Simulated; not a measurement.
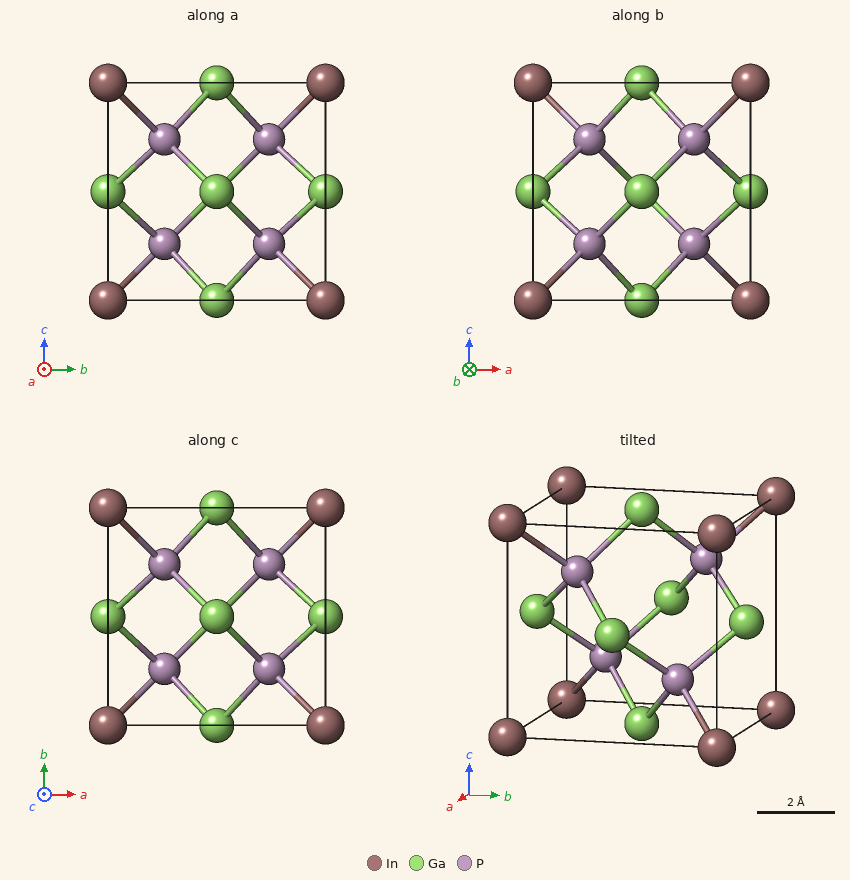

Ball-and-stick drawing of the structure, looking along the a axis, along the b axis, along the c axis and slightly off an axis. The lines enclose the conventional unit cell; boundary atoms appear with their images.

Lattice parameters: a = 5.677 Å, b = 5.677 Å, c = 5.677 Å, α = 90.00°, β = 90.00°, γ = 90.00°. Put a along x and b in the xy plane.

Question: From the views, write a POSCAR file, with free fractional coordinates to two decimals.

Answer:
```
In Ga P
1.0
     5.677    0.000    0.000
     0.000    5.677    0.000
     0.000    0.000    5.677
In Ga P
1 3 4
Direct
  0.00 0.00 0.00
  0.50 0.50 0.00
  0.50 0.00 0.50
  0.00 0.50 0.50
  0.26 0.26 0.26
  0.26 0.74 0.74
  0.74 0.26 0.74
  0.74 0.74 0.26
```

The initial geometry was a structure type filled with these elements by a generator (whether the compound takes this form wasn't checked). The cell was then strained or its atoms displaced on purpose. The atoms were relaxed in a fixed cell with the program, DFT PBE, scalar-relativistic, plane waves, PAW.

Time and hardware: the PBE relaxation behind this (8 atoms in its input) needed 7.8 s of wall time on 4 threads of Arm Neoverse V2, with a peak memory of 0.54 GiB. Launch command: `dft run input.yaml --threads 4 --pin off --max-ram 8192MiB --backend cpu --events-out ev --progress --plain --runs-dir out`. The host was shared, and the program was a development build.
